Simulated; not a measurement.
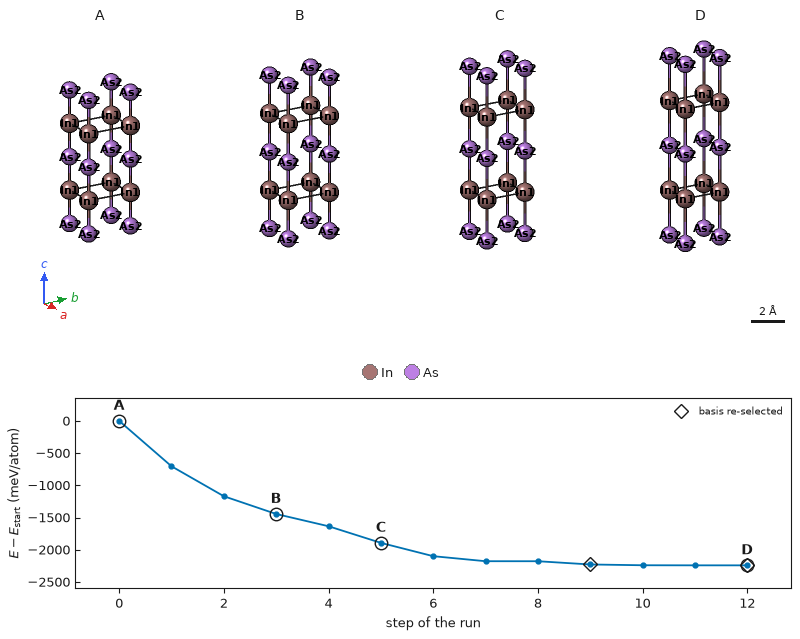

Frames of a relaxation of solid InAs (a generated structure, set up in P6/mmm) (coarse preliminary run), marked on the history of the run. A ball-and-stick model of the cell of the calculation, seen slightly off an axis.

Method: DFT PBE, scalar-relativistic, plane waves, PAW. (plane-wave cutoff 420 eV; k-point mesh 6 × 6 × 4; occupations gaussian; smearing width 0.1 eV; no spin polarisation; cell and atoms relaxed; force threshold 0.04 eV/Å; at most 70 steps)

Question: What happens along the run?

Answer: Over 10 accepted moves (12 points after the start) the energy falls by 2243 meV per atom. All forces vanish by symmetry, so only the cell relaxes. The pressure goes from 38.59 to −0.13 GPa. The SCF was repeated twice at an unchanged geometry on a basis and grid sized afresh for the cell, which shifted the energy by 50.3 meV per atom at most. The atoms keep their places relative to the cell (all moves are under 0.005 Å). The drawn cell changes as follows: a = b 3.790 → 3.120 Å (−17.7 %), c 4.131 → 5.539 Å (+34.1 %); the volume changes by −9.1 %. Among the contacts that change: In1–As2 2.065 → 2.770 Å, As2–As2 3.790 → 3.120 Å. The space group stays P6/mmm (No. 191). Cost: 20 s on 1 thread of Arm Neoverse V2, on a shared host, peak memory 0.32 GiB. From step 0 to 3: volume +11.0 %, energy −1445 meV per atom. From step 3 to 5: volume −8.0 %, energy −448 meV per atom. From step 5 to 12: volume −11.0 %, energy −349 meV per atom.

Limits of the set-up: the k-point mesh is coarse for a cell with partly filled bands.
